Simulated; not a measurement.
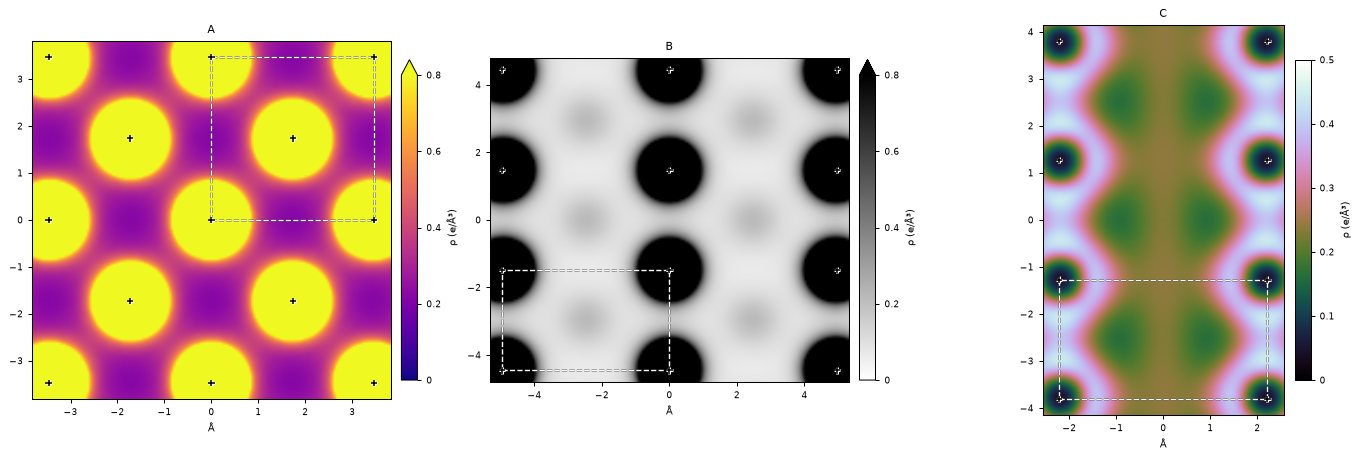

The valence pseudo-density of 3 systems, each on a plane through atoms (crosses mark nuclei in the plane).

Theory: DFT, revPBE, plane waves (420 eV) with PAW, scalar-relativistic.

System 1: Si, the (100) plane of the conventional cell. Space group P6/mmm; set up as Si, omega (AlB2-type); a generated structure, not necessarily the stable one; changed on purpose from its base cell (volume × 0.96); computed pressure about 4 GPa in this cell.

```xyz
3
Lattice="4.4285 0.0000 0.0000 -2.2142 3.8352 0.0000 0.0000 0.0000 2.5355" Properties=species:S:1:pos:R:3 pbc="T T T"
Si    0.0000    0.0000    0.0000
Si    0.0000    2.5568    1.2678
Si    2.2143    1.2784    1.2678
```

System 2: Ag, the (010) plane of the conventional cell. Space group P6/mmm; set up as Ag, omega (AlB2-type); a generated structure, not necessarily the stable one; changed on purpose from its base cell (volume × 1.12); computed pressure about −6 GPa in this cell; computed without spin polarisation.

System 3: Fe, the (100) plane of the conventional cell. Space group Fm-3m; set up as Fe, fcc; a generated structure, not necessarily the stable one; a base cell at its own volume; computed without spin polarisation.

```
CELL_PARAMETERS angstrom
3.46875 0.00000 0.00000
0.00000 3.46875 0.00000
0.00000 0.00000 3.46875
ATOMIC_POSITIONS crystal
Fe 0.00000 0.00000 0.00000
Fe 0.50000 0.50000 0.00000
Fe 0.50000 0.00000 0.50000
Fe 0.00000 0.50000 0.50000
```

Q: Which map belongs to which system?

A: Panel A is system 3, Fe: the plane holds Fe. Fe–Fe (2.45 Å): ρ is about 0.39 e/Å³ halfway. Panel B is system 2, Ag: the plane holds Ag. Ag–Ag (2.97 Å): ρ at the midpoint is about 0.17 e/Å³. Panel C is system 1, Si: the plane holds Si. Si–Si (2.54 Å): the density is about 0.39 e/Å³ at the midpoint.

Run times: 3 timed runs behind this (revPBE equation of state) needed 1.3 to 3.1 s of wall time each, on 2 threads (processor not recorded). The program was a development build.
